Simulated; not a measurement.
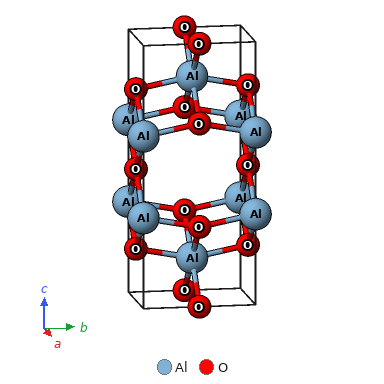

System: Al₂O₃, space group Immm (No. 71) (cell built by us, not taken from a database). The picture shows the conventional cell.

Input file:
```
crystal:
  lattice:
    - [-1.399519441, 1.8683538037, 4.4020725486]
    - [1.399519441, -1.8683538037, 4.4020725486]
    - [1.399519441, 1.8683538037, -4.4020725486]
  atoms:
    - { symbol: Al, position: [0.655472965, 0.655472965, 0.0] }
    - { symbol: Al, position: [0.344527035, 0.344527035, 0.0] }
    - { symbol: O, position: [0.5, 0.0, 0.5] }
    - { symbol: O, position: [0.1963830827, 0.6963830827, 0.5] }
    - { symbol: O, position: [0.8036169173, 0.3036169173, 0.5] }
basis:
  ecutwfc: 420
kpoints:
  mp_grid: { grid: [10, 10, 10] }
hamiltonian:
  xc: pbe
scf:
  occupations: { method: fixed }
output:
  eigenvalues: true
phonons:
  method: dfpt
  dielectric: true
  rigid_motions: translations
  eigenvectors: true
```

Launched with:
```bash
dft run input.yaml --threads 1 --pin off --max-ram 3072MiB --backend cpu --events-out ev --progress --plain --runs-dir out
```

Calculation: harmonic phonon frequencies at the zone centre with atoms at rest in the given cell, without the long-range term of polar modes, the three translations left out, imaginary frequencies are negative; plane waves with PAW datasets, Γ-centred k mesh. Level: PBE, no spin polarisation.

- wave cutoff: 420 eV
- k mesh: 10×10×10
- occupations: fixed
- pressure: 0 GPa
- phonon method: linear response

What does the calculation give for the zone-centre optical phonon frequencies (the three acoustic modes are left out)?

No frequency is imaginary, so the structure is stable to these displacements (zone-boundary modes weren't tested here). The highest mode lies at 774.6 cm⁻¹ (without the field of polar modes). The optical modes lie at 302.0, 359.9, 385.9, 388.0, 444.4, 465.7, 515.2, 522.6, 537.6, 587.3, 639.4, 774.6 cm⁻¹.

| frequency (cm⁻¹) |
| --- |
| 302.0 |
| 359.9 |
| 385.9 |
| 388.0 |
| 444.4 |
| 465.7 |
| 515.2 |
| 522.6 |
| 537.6 |
| 587.3 |
| 639.4 |
| 774.6 |

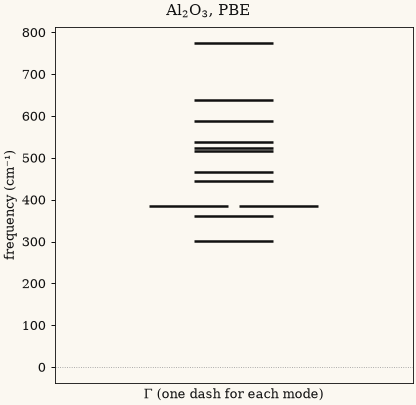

Time and hardware: the PBE phonon run behind this took 9.4 min of wall time on one thread of Arm Neoverse V2, with a peak memory of 1.6 GiB. The host was shared, and the program was a development build.
